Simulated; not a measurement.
System: Rb, space group P6_3/mmc (No. 194).

Starting cell:
```yaml
crystal:
  lattice:
    - [5.20820, 0.00000, 0.00000]
    - [-2.60410, 4.51043, 0.00000]
    - [0.00000, 0.00000, 8.58760]
  atoms:
    - { symbol: Rb, position: [0.33333, 0.66667, 0.25000] }
    - { symbol: Rb, position: [0.66667, 0.33333, 0.75000] }
```

Computed with an electronic-structure code: plane-wave DFT, scalar-relativistic PAW made under PBE with cores redone for the functional, no dispersion; the given relaxed cell is scaled uniformly, energy at zero smearing counts from the unscaled cell, pressure at the given Fermi-Dirac smearing is positive in compression. Level: RPBE, no spin polarisation.

```csv
setting,value
wave cutoff,420 eV
smearing width,0.1 eV
k mesh,8×8×4
```

V(given) is 100.87 Å³/atom.

Predict the energy change per atom against V/V(given). The V/V(given) takes the values 0.88, 0.92, 0.96, 1.00, 1.04, 1.08, 1.12.

A third-order Birch–Murnaghan fit gives V0 = 100.99 Å³/atom, B0 = 2.36 GPa and B′ = 3.7. The energy change per atom is 13.36 meV at V/V(given) 0.88 and 8.77 meV at 1.12; the lowest computed point is at V/V(given) 1.00 (0.00 meV), and no other minimum shows.

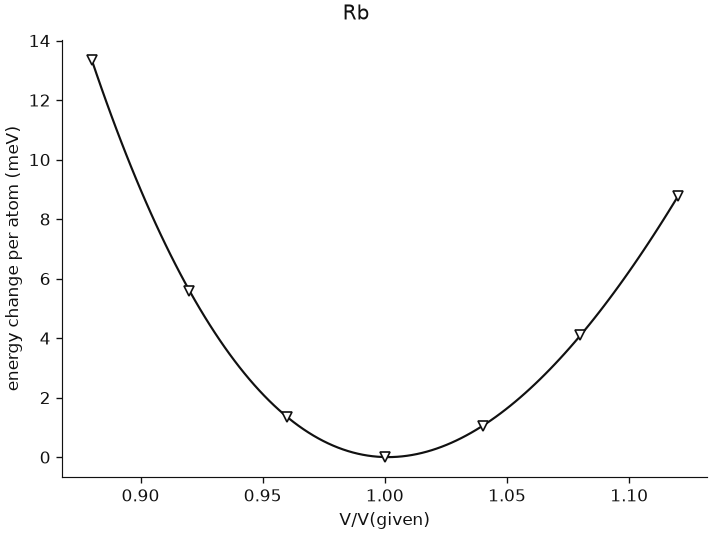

Timing: 7 timed runs behind this (RPBE equation of state; inputs of 2 atoms) took 1.6 to 2.5 s of wall time each (median 1.8 s), on 2 threads of Arm Neoverse V1. The hosts were shared, and the program was a development build.
